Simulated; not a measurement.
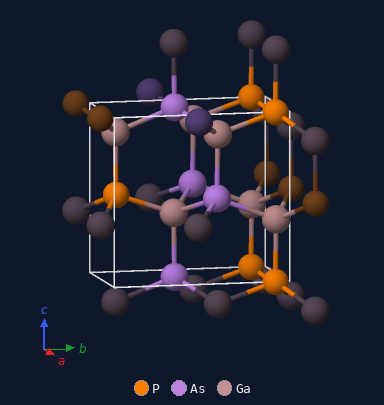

The crystal in a ball-and-stick representation, seen slightly off an axis. The parallelepiped is the conventional unit cell. Atoms of adjacent cells appear where they bond to atoms in the box, in fainter colours.

Ga₂AsP, space group Pmn2_1 (No. 31), a = 3.918 Å, b = 6.783 Å, c = 6.456 Å, α = 90.00°, β = 90.00°, γ = 90.00°. The structure comes from a structure type filled with these elements by a generator (whether the compound takes this form wasn't checked). Earlier steps of the study, as a rule a relaxation of our own, may have changed the cell and positions, so they can lie some per cent off the listed ones. It went into a calculation with the program.

This one geometry was computed with an electronic-structure code (DFT, plane waves, PAW) at five levels of theory: r2SCAN, PBE with spin-orbit coupling, HSE06, PBE and PBE0. It was relaxed beforehand with r2SCAN.

**Which level gives the highest pressure at this volume, and what does that say about its equilibrium volume?**

Highest: PBE with spin-orbit coupling (2.6 GPa) and PBE (2.6 GPa), which points to the largest equilibrium volume. Lowest, with the smallest volume: r2SCAN (0.0 GPa) and PBE0 (0.3 GPa). Levels within 0.5 GPa of each other can't be told apart.

**How does the band gap change with the level of theory?**

PBE with spin-orbit coupling: a gap of 0.88 eV, direct; PBE: a gap of 0.92 eV, direct; r2SCAN: a gap of 1.29 eV, direct; HSE06: a gap of 1.70 eV, direct; PBE0: a gap of 2.37 eV, direct.

**Collect the results in a table.**

| level | cutoff (eV) | k-mesh of the run's cell | gap (eV) | pressure (GPa) |
| --- | --- | --- | --- | --- |
| r2SCAN | 500 | 6×4×4 | 1.29 | 0.0 |
| PBE with spin-orbit coupling | 420 | 6×4×4 | 0.88 | 2.6 |
| HSE06 | 420 | 4×2×2 | 1.70 | 0.6 |
| PBE | 420 | 6×4×4 | 0.92 | 2.6 |
| PBE0 | 420 | 4×2×2 | 2.37 | 0.3 |

Gaps are taken on the k-mesh, the band path or extra points of each run.

Cost: 5 timed runs behind this (inputs of 8 atoms) took 22 s to 1.9 min of wall time each (median 1.7 min), on 4 threads of Arm Neoverse V2. Of these: r2SCAN single point, 22 s; PBE band structure, 27 s; PBE0 single point, 1.7 min; HSE06 single point, 1.7 min. Launch command: `dft run input.yaml --threads 4 --pin off --max-ram 6451MiB --backend cpu --events-out ev --progress --plain --runs-dir out`. This isn't a like-for-like benchmark. The hosts were shared, and the program was a development build.
